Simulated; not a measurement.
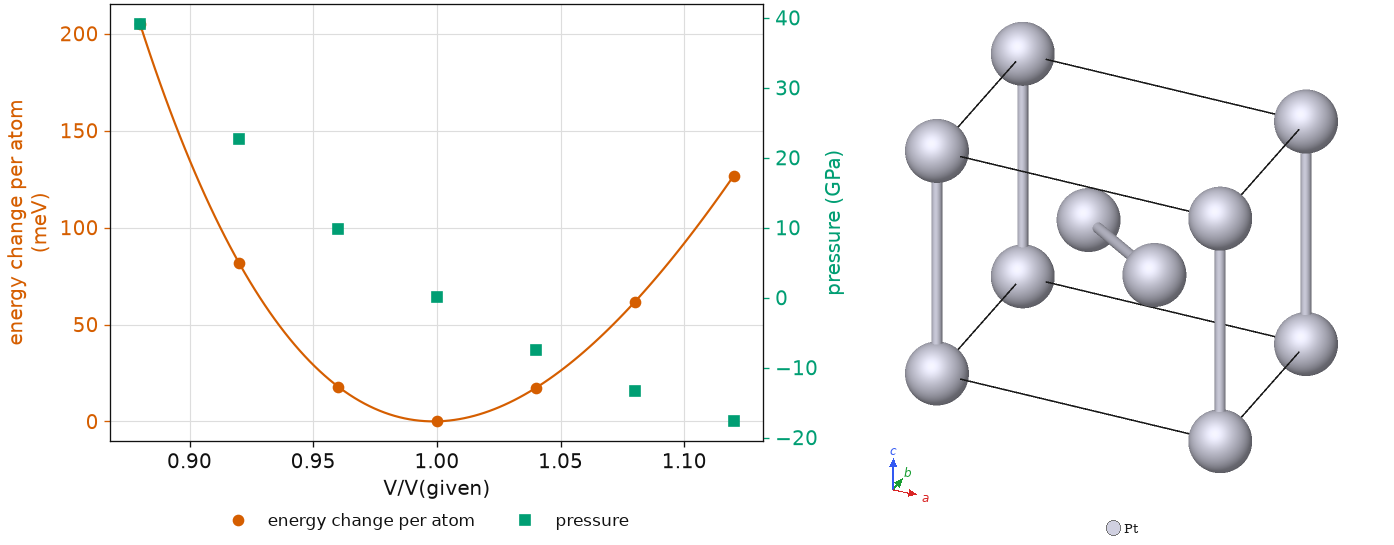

Figure. Energy change per atom and pressure against V/V(given) for Pt, space group P6/mmm (No. 191). The conventional cell is drawn beside the plot.

V(given) is 16.33 Å³/atom.

A third-order Birch–Murnaghan fit gives V0 = 16.31 Å³/atom, B0 = 217 GPa and B′ = 5.5. The energy change per atom is 205 meV at V/V(given) 0.88 and 127 meV at 1.12; the lowest computed point is at V/V(given) 1.00 (0 meV). The pressure falls from 39.11 GPa at V/V(given) 0.88 to −17.70 GPa at 1.12, and changes sign near 1.00.

Computed with an electronic-structure code: plane-wave DFT, scalar-relativistic PAW made under PBE with cores redone for the functional, no dispersion; the given relaxed cell is scaled uniformly, energy at zero smearing counts from the unscaled cell, pressure at the given Fermi-Dirac smearing is positive in compression. Level: RPBE, no spin polarisation.

| setting | value |
| --- | --- |
| wave cutoff | 420 eV |
| smearing width | 0.1 eV |
| k mesh | 9×9×13 |

Cell as given: a = 4.561 Å, b = 4.561 Å, c = 2.719 Å, α = 90.00°, β = 90.00°, γ = 120.00°; 3 atoms.

Time and hardware: 7 timed runs behind this (RPBE equation of state; inputs of 3 atoms) needed 2.8 to 4.1 s of wall time each (median 3.1 s), on 2 threads (processor not recorded). The program was a development build.
